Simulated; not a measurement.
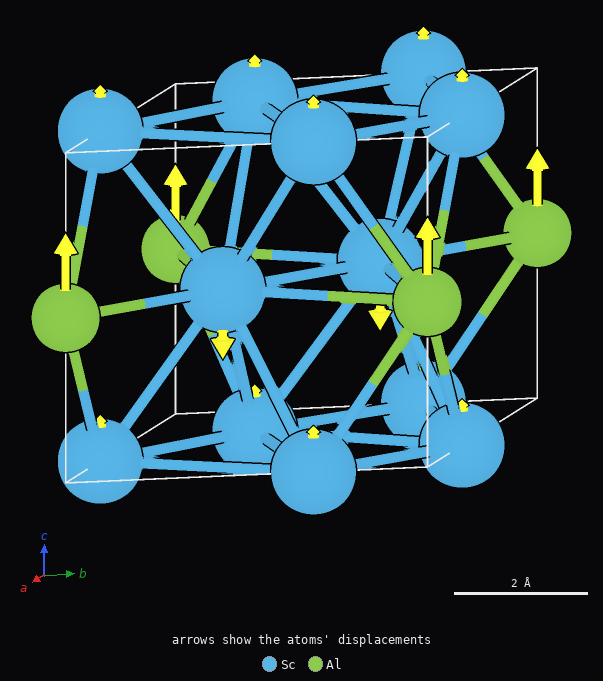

One vibrational mode of solid Sc$_{5}$Al (a generated structure) at the zone centre. Displacements are drawn as yellow arrows; their common scale and sign are arbitrary. The picture is a ball-and-stick view of the cell of the calculation, seen slightly off an axis.

The calculation used an electronic-structure code, DFT PBE, scalar-relativistic, plane waves, PAW.

Input
```yaml
crystal:
  lattice:
    - [5.5987275816, 0.0, 0.0]
    - [-2.7993637908, 4.8486403146, 0.0]
    - [0.0, 0.0, 5.0761964323]
  atoms:
    - { symbol: Sc, position: [0.0, 0.6851200206, 0.0] }
    - { symbol: Sc, position: [0.6851200206, 0.0, 0.0] }
    - { symbol: Sc, position: [0.3148799794, 0.3148799794, 0.0] }
    - { symbol: Sc, position: [0.3333333333, 0.6666666667, 0.5] }
    - { symbol: Sc, position: [0.6666666667, 0.3333333333, 0.5] }
    - { symbol: Al, position: [0.0, 0.0, 0.5] }
basis:
  ecutwfc: 420
kpoints:
  mp_grid: { grid: [12, 12, 8] }
hamiltonian:
  xc: pbe
scf:
  occupations: { method: fermi_dirac, width: 0.15 }
output:
  eigenvalues: true
phonons:
  method: dfpt
  eigenvectors: true
  qmesh: [2, 2, 1]
  temperatures: { t_max: 1000, t_step: 100 }
  qpath:
    path:
      - [[0.0, 0.0, 0.0], [0.5, 0.0, 0.0], [0.33333333, 0.33333333, 0.0], [0.0, 0.0, 0.0], [0.0, 0.0, 0.5], [0.5, 0.0, 0.5], [0.33333333, 0.33333333, 0.5], [0.0, 0.0, 0.5]]
      - [[0.5, 0.0, 0.5], [0.5, 0.0, 0.0]]
      - [[0.33333333, 0.33333333, 0.5], [0.33333333, 0.33333333, 0.0]]
    npoints: 8
```

Launched with:
```bash
dft run input.yaml --threads 4 --pin off --max-ram 8192MiB --backend cpu --events-out ev --progress --plain --runs-dir out
```

The frequencies depend somewhat on the k-mesh and the smearing.

### Give the symmetry, activity and frequency of this mode.

This is the A₂″ mode at 208 cm⁻¹, optical level 7 of 9, counted from below (close levels taken together), infrared-active by symmetry. The Al and Sc (3f) sublattices move against the Sc (2d) sublattice, along c; the kinetic energy is shared as Sc 61 %, Al 39 %. In this calculation the crystal has no gap, so free carriers would screen its infrared response.

The PBE phonon run behind this took 6.9 min of wall time on 4 threads of Intel Xeon 6975P-C (Granite Rapids), with a peak memory of 5.2 GiB. The host was shared, so the time is rough. The program was a development build.
